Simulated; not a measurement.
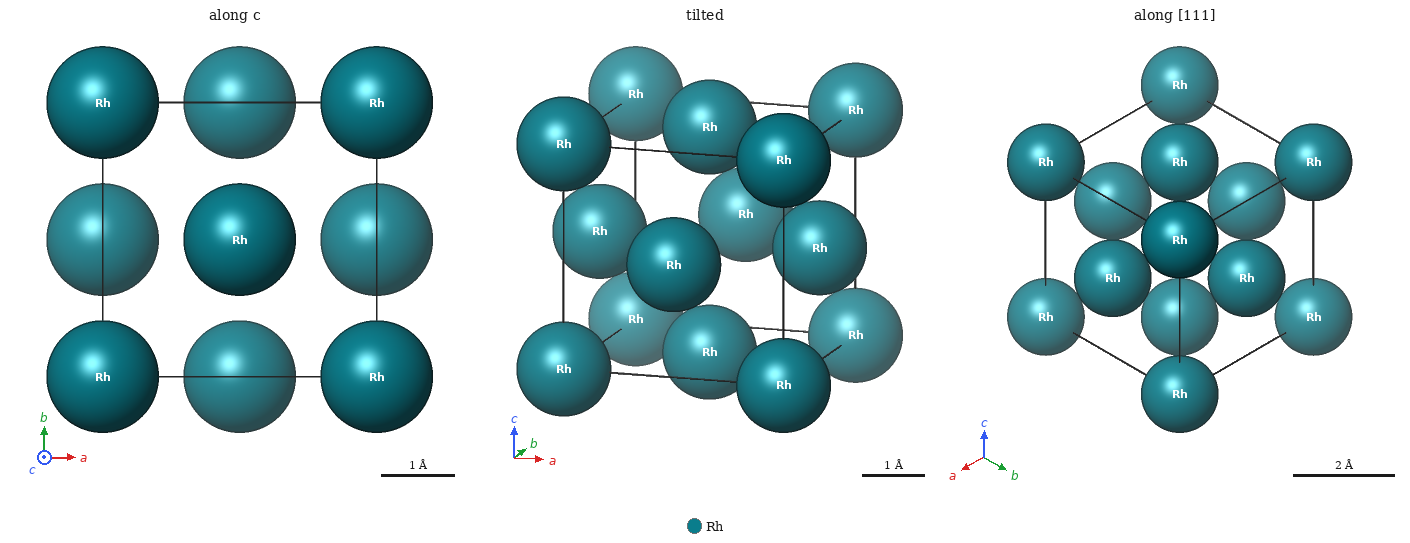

Drawn in the spheres-only manner and seen along the c axis, slightly off an axis and along [111]. Thin lines show the conventional unit cell, with boundary atoms drawn in all their periodic places.

### How many atoms does the cell contain?

4 (rhodium), counting shared atoms by their share.

### What kind of lattice is this?

Face-centred cubic.

### What is the Hermann-Mauguin symbol of the space group?

Fm-3m (No. 225), with Rh on 4a.

### Name the structure type.

Face-centred cubic (Cu type).

The structure comes from the standard structure of this element. The cell was then set to another volume. It went into a calculation with the program.

At this level of theory the cell isn't at rest (compressed, at 6 GPa), so its distances can differ from those at equilibrium, the more so the softer the solid.

Cost: a run of the r2SCAN single point behind this took 3.9 s of wall time on 2 threads (processor not recorded). The program was a development build.
